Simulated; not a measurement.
# Single-point calculation, with input and output: ZrPt (part 2 of 2)

ZrPt (slab, 6 atoms in the cell); DFT, PBE, all-electron LAPW, scalar-relativistic, no spin polarisation; 11×8×1 k-mesh, Fermi–Dirac smearing of 0.08 eV.

Geometry of the input (Å; fractional positions):
```
3.3554  0.0000  0.0000
0.0000  4.7453  0.0000
0.0000  0.0000  20.7453
Zr 0.7500  0.7500  0.3856
Pt 0.2500  0.2500  0.3856
Zr 0.7500  0.2500  0.5000
Pt 0.2500  0.7500  0.5000
Zr 0.7500  0.7500  0.6144
Pt 0.2500  0.2500  0.6144
```

**Output, continued**
```
  k-point 2: bands = ["-307.9302", "-307.9302", "-307.9221", "-307.9221", "-307.8959", "-307.8959", "-307.6626", "-307.6514", "-307.6469", "-298.7402", "-298.7348", "-298.7330", "-298.7327", "-298.7075", "-298.4055", "-298.4055", "-298.3946", "-298.3946", "-298.3809", "-298.3809", "-298.3586", "-298.3586", "-298.3530", "-298.3530", "-165.0914", "-165.0914", "-165.0885", "-165.0885", "-165.0669", "-165.0669", "-165.0642", "-165.0642", "-165.0583", "-165.0583", "-164.8224", "-164.8166", "-164.8146", "-164.8086", "-164.8060", "-93.9099", "-93.5418", "-93.5418", "-62.4756", "-62.4703", "-62.4700", "-62.4684", "-62.4531", "-62.4523", "-62.4438", "-62.1378", "-62.1378", "-62.1356", "-62.1356", "-62.1188", "-62.1188", "-62.1074", "-62.1074", "-62.1007", "-62.1007", "-62.0796", "-62.0796", "-62.0788", "-62.0788", "-48.1408", "-48.1226", "-48.0814", "-47.8257", "-47.8256", "-47.7477", "-47.7477", "-47.6672", "-47.6655", "-44.9036", "-44.9003", "-44.6841", "-23.0407", "-23.0177", "-22.9338", "-22.9228", "-22.6725", "-22.6480", "-22.6479", "-22.6472", "-22.5627", "-1.9612", "-0.5554", "-0.4720", "0.0766", "0.1030", "0.1881", "0.6706", "1.1999", "1.2211", "1.2708", "1.7146", "1.7920", "1.8469", "1.9057", "2.1396", "2.4209", "2.4554", "2.9020", "3.7263", "4.1880", "4.6889", "4.9218", "5.1354", "5.1929", "5.7896", "5.7968", "6.3044", "6.5875", "6.5930", "6.8791", "6.9011", "7.3442", "7.7105", "7.7421", "8.0867", "9.0129", "9.0980", "9.3894", "9.6542", "10.3351", "10.7070", "11.8747"]
  k-point 29: bands = ["-307.9302", "-307.9302", "-307.9221", "-307.9221", "-307.8959", "-307.8959", "-307.6626", "-307.6514", "-307.6469", "-298.7402", "-298.7348", "-298.7330", "-298.7327", "-298.7075", "-298.4055", "-298.4055", "-298.3946", "-298.3946", "-298.3809", "-298.3809", "-298.3586", "-298.3586", "-298.3530", "-298.3530", "-165.0914", "-165.0914", "-165.0885", "-165.0885", "-165.0669", "-165.0669", "-165.0642", "-165.0642", "-165.0583", "-165.0583", "-164.8224", "-164.8166", "-164.8146", "-164.8086", "-164.8060", "-93.9094", "-93.5413", "-93.5413", "-62.4756", "-62.4703", "-62.4700", "-62.4683", "-62.4530", "-62.4522", "-62.4440", "-62.1377", "-62.1377", "-62.1356", "-62.1356", "-62.1188", "-62.1188", "-62.1074", "-62.1074", "-62.1007", "-62.1007", "-62.0797", "-62.0797", "-62.0788", "-62.0788", "-48.1371", "-48.1187", "-48.1084", "-47.8220", "-47.8216", "-47.7743", "-47.7735", "-47.6634", "-47.6634", "-44.8800", "-44.8789", "-44.6623", "-23.0122", "-22.9714", "-22.9593", "-22.9528", "-22.9240", "-22.8858", "-22.8674", "-22.6360", "-22.6039", "-0.5809", "-0.4564", "-0.1992", "-0.0622", "0.3760", "0.4589", "0.7605", "0.8471", "1.0066", "1.0722", "1.3372", "1.3809", "1.9048", "2.6569", "2.8835", "3.0935", "3.4778", "3.5630", "4.0985", "4.8413", "5.1382", "5.7914", "5.8111", "5.8276", "6.2207", "6.2307", "6.2903", "6.7670", "7.0139", "7.1470", "8.0250", "8.2262", "8.3872", "8.4144", "8.8749", "9.6305", "10.5726", "10.6901", "11.1689", "11.2859", "12.3853", "12.5507"]
--- Löwdin populations: 6 sites ---
  site symbol       q [e]
     0     Zr     39.7627
     1     Pt     78.0665
     2     Zr     39.8050
     3     Pt     77.8777
     4     Zr     39.7627
     5     Pt     78.0665
  spilling = 0.001861 (of n_electrons = 354.000000)
```

**File dos.tsv**
```
# E-E_F[eV]	g_bin_mean(E)[states/eV]	N(E)
# format = dft-dos/2
# fermi_ev = 4.855173
# fermi_mp_grid = 11 8 1
# fermi_mp_shift = 0 0 0
# tetrahedron_fermi_ev = 4.865478
# g_bin_mean(E): the states in a bin one row spacing wide, centred on E, divided by that spacing. States that the method places at a single energy (under output.dos.method: tetrahedron, those of a tetrahedron whose four corners have one energy) are counted whole in the row whose bin holds that energy (on the edge of two bins, in the lower row). The sum of g_bin_mean over a run of rows, times the row spacing, is the number of states from half a spacing under the first of them to half a spacing over the last (a plain sum, not the trapezoid rule).
-14.000000	0.000000e0	1.680000e2
-13.800000	0.000000e0	1.680000e2
-13.600000	0.000000e0	1.680000e2
-13.400000	0.000000e0	1.680000e2
-13.200000	0.000000e0	1.680000e2
-13.000000	0.000000e0	1.680000e2
-12.800000	0.000000e0	1.680000e2
-12.600000	0.000000e0	1.680000e2
-12.400000	0.000000e0	1.680000e2
-12.200000	0.000000e0	1.680000e2
-12.000000	0.000000e0	1.680000e2
-11.800000	0.000000e0	1.680000e2
-11.600000	0.000000e0	1.680000e2
-11.400000	0.000000e0	1.680000e2
-11.200000	0.000000e0	1.680000e2
-11.000000	0.000000e0	1.680000e2
-10.800000	0.000000e0	1.680000e2
-10.600000	0.000000e0	1.680000e2
-10.400000	0.000000e0	1.680000e2
-10.200000	0.000000e0	1.680000e2
-10.000000	0.000000e0	1.680000e2
-9.800000	0.000000e0	1.680000e2
-9.600000	0.000000e0	1.680000e2
-9.400000	0.000000e0	1.680000e2
-9.200000	0.000000e0	1.680000e2
-9.000000	0.000000e0	1.680000e2
-8.800000	0.000000e0	1.680000e2
-8.600000	0.000000e0	1.680000e2
-8.400000	0.000000e0	1.680000e2
-8.200000	0.000000e0	1.680000e2
-8.000000	0.000000e0	1.680000e2
-7.800000	0.000000e0	1.680000e2
-7.600000	0.000000e0	1.680000e2
-7.400000	6.161963e-2	1.680000e2
-7.200000	5.217830e-1	1.680639e2
-7.000000	4.960826e-1	1.681633e2
-6.800000	5.819300e-1	1.682745e2
-6.600000	5.805951e-1	1.683891e2
-6.400000	6.290207e-1	1.685100e2
-6.200000	7.297191e-1	1.686436e2
-6.000000	8.468238e-1	1.688024e2
-5.800000	1.460814e0	1.690127e2
-5.600000	1.888226e0	1.693405e2
-5.400000	4.206612e0	1.699686e2
-5.200000	4.188660e0	1.708271e2
-5.000000	6.313720e0	1.718702e2
-4.800000	8.127032e0	1.733545e2
-4.600000	8.737919e0	1.749147e2
-4.400000	1.053537e1	1.769359e2
-4.200000	7.020398e0	1.787415e2
-4.000000	1.244102e1	1.804645e2
-3.800000	1.229806e1	1.829707e2
-3.600000	1.615117e1	1.859114e2
-3.400000	1.466281e1	1.893458e2
-3.200000	1.283199e1	1.917378e2
-3.000000	1.369130e1	1.944517e2
-2.800000	8.056892e0	1.966366e2
-2.600000	6.283203e0	1.980885e2
-2.400000	5.427999e0	1.991259e2
-2.200000	8.131087e0	2.008590e2
-2.000000	7.767018e0	2.017751e2
-1.800000	3.305714e0	2.033294e2
-1.600000	1.819063e0	2.037759e2
-1.400000	2.517764e0	2.041917e2
-1.200000	2.636665e0	2.046891e2
-1.000000	3.141692e0	2.052781e2
-0.800000	3.409307e0	2.059708e2
-0.600000	4.139584e0	2.066544e2
-0.400000	4.529395e0	2.075714e2
-0.200000	6.153833e0	2.085989e2
0.000000	7.064405e0	2.099352e2
0.200000	8.021220e0	2.115031e2
0.400000	9.918863e0	2.134464e2
0.600000	9.631442e0	2.152106e2
0.800000	1.037096e1	2.171535e2
1.000000	7.114280e0	2.191096e2
1.200000	7.046269e0	2.204718e2
1.400000	7.237757e0	2.217976e2
1.600000	6.547393e0	2.231798e2
1.800000	7.171684e0	2.245785e2
2.000000	8.160995e0	2.261773e2
2.200000	5.895231e0	2.276491e2
2.400000	5.700643e0	2.286923e2
2.600000	3.534447e0	2.295569e2
2.800000	7.110319e0	2.305762e2
3.000000	8.070228e0	2.320688e2
3.200000	4.685103e0	2.335614e2
3.400000	3.924585e0	2.343601e2
3.600000	3.189566e0	2.350800e2
3.800000	2.783916e0	2.356204e2
4.000000	2.734955e0	2.362166e2
4.200000	3.196806e0	2.367187e2
4.400000	5.113039e0	2.376322e2
4.600000	5.941348e0	2.387013e2
4.800000	6.605134e0	2.400528e2
5.000000	3.826631e0	2.410180e2
5.200000	3.408612e0	2.417177e2
5.400000	4.402318e0	2.424603e2
5.600000	5.590252e0	2.435490e2
5.800000	4.552306e0	2.445256e2
6.000000	5.143488e0	2.454306e2
6.200000	5.474884e0	2.465229e2
6.400000	4.887435e0	2.475572e2
6.600000	6.345166e0	2.487364e2
6.800000	4.436423e0	2.497824e2
7.000000	4.466850e0	2.507461e2
7.200000	2.810776e0	2.514676e2
7.400000	9.767717e-1	2.517995e2
7.600000	5.856103e-1	2.519603e2
7.800000	0.000000e0	2.520000e2
8.000000	0.000000e0	2.520000e2
```

**File populations.tsv**
```
# site	symbol	l	j	q
# orbitals = lowdin
# n_electrons = 354.000000
# spilling = 0.001861
# projection_atom_Zr: 1s2 2s2 2p6 3s2 3p6 3d10 4s2 4p6 4d2 5s2
# projection_atom_Pt: 1s2 2s2 2p6 3s2 3p6 3d10 4s2 4p6 4d10 4f14 5s2 5p6 5d9 6s1
0	Zr	0_1S	-	1.999999
0	Zr	0_2S	-	1.999943
0	Zr	0_3S	-	1.998951
0	Zr	0_4S	-	1.978189
0	Zr	0_5S	-	0.886701
0	Zr	1_2P	-	6.000000
0	Zr	1_3P	-	5.999959
0	Zr	1_4P	-	5.989859
0	Zr	2_3D	-	9.999987
0	Zr	2_4D	-	2.909100
1	Pt	0_1S	-	2.000000
1	Pt	0_2S	-	1.999986
1	Pt	0_3S	-	1.999825
1	Pt	0_4S	-	1.998294
1	Pt	0_5S	-	1.977282
1	Pt	0_6S	-	1.140964
1	Pt	1_2P	-	6.000000
1	Pt	1_3P	-	5.999999
1	Pt	1_4P	-	5.999913
1	Pt	1_5P	-	5.991081
1	Pt	2_3D	-	10.000000
1	Pt	2_4D	-	9.999985
1	Pt	2_5D	-	8.959207
1	Pt	3_4F	-	13.999977
2	Zr	0_1S	-	1.999998
2	Zr	0_2S	-	1.999916
2	Zr	0_3S	-	1.998451
2	Zr	0_4S	-	1.968391
2	Zr	0_5S	-	0.827023
2	Zr	1_2P	-	6.000000
2	Zr	1_3P	-	5.999965
2	Zr	1_4P	-	5.992664
2	Zr	2_3D	-	9.999983
2	Zr	2_4D	-	3.018616
3	Pt	0_1S	-	2.000000
3	Pt	0_2S	-	1.999982
3	Pt	0_3S	-	1.999775
3	Pt	0_4S	-	1.997804
3	Pt	0_5S	-	1.970762
3	Pt	0_6S	-	1.038288
3	Pt	1_2P	-	6.000000
3	Pt	1_3P	-	5.999998
3	Pt	1_4P	-	5.999910
3	Pt	1_5P	-	5.990911
3	Pt	2_3D	-	10.000000
3	Pt	2_4D	-	9.999980
3	Pt	2_5D	-	8.880320
3	Pt	3_4F	-	13.999971
4	Zr	0_1S	-	1.999999
4	Zr	0_2S	-	1.999943
4	Zr	0_3S	-	1.998951
4	Zr	0_4S	-	1.978189
4	Zr	0_5S	-	0.886701
4	Zr	1_2P	-	6.000000
4	Zr	1_3P	-	5.999959
4	Zr	1_4P	-	5.989859
4	Zr	2_3D	-	9.999987
4	Zr	2_4D	-	2.909100
5	Pt	0_1S	-	2.000000
5	Pt	0_2S	-	1.999986
5	Pt	0_3S	-	1.999825
5	Pt	0_4S	-	1.998294
5	Pt	0_5S	-	1.977282
5	Pt	0_6S	-	1.140964
5	Pt	1_2P	-	6.000000
5	Pt	1_3P	-	5.999999
5	Pt	1_4P	-	5.999913
5	Pt	1_5P	-	5.991081
5	Pt	2_3D	-	10.000000
5	Pt	2_4D	-	9.999985
5	Pt	2_5D	-	8.959207
5	Pt	3_4F	-	13.999977
```

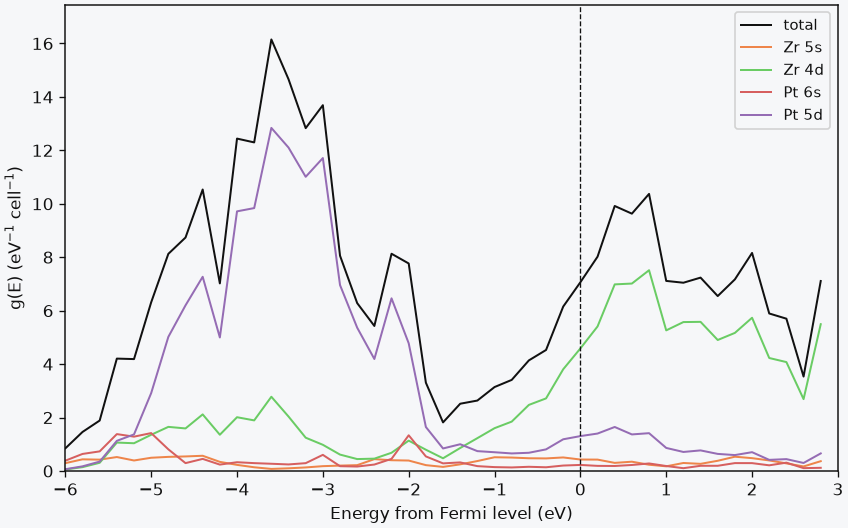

*Density of states (projected on atomic shells), with energies from the Fermi level.*

There are states at the Fermi level: a metal at this level of theory.

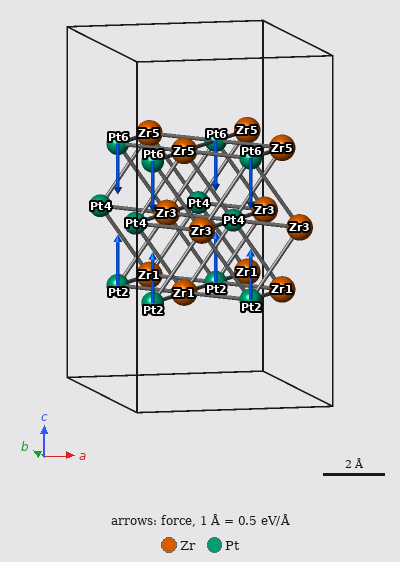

*Forces on the atoms as blue arrows (ball-and-stick view of the 2 × 2 repeat of the cell, with the vacuum cut short, seen slightly off an axis; atoms are numbered from 1 in the order of the input); the smallest are left out.*

The largest act on Pt2, Pt6 (0.85 eV/Å). The geometry is not a stationary point of this energy.

**Results in brief**

| quantity | value |
| --- | --- |
| outcome | converged |
| electrons in bands (core shells apart) | 210 |
| free energy | −1796656.0293 eV |
| Fermi energy | 4.855 eV |
| electronic character | metal |
| largest force (length of the vector) | 0.853 eV/Å |
| hardware | 2 threads of Intel Xeon (Granite Rapids), 176 GiB of memory available, shared host |
| wall time | 2.4 min (CPU time 4.7 min) |
| peak memory | 1.6 GiB |

**Remarks**

Spin–orbit coupling is left out, which matters for Pt.
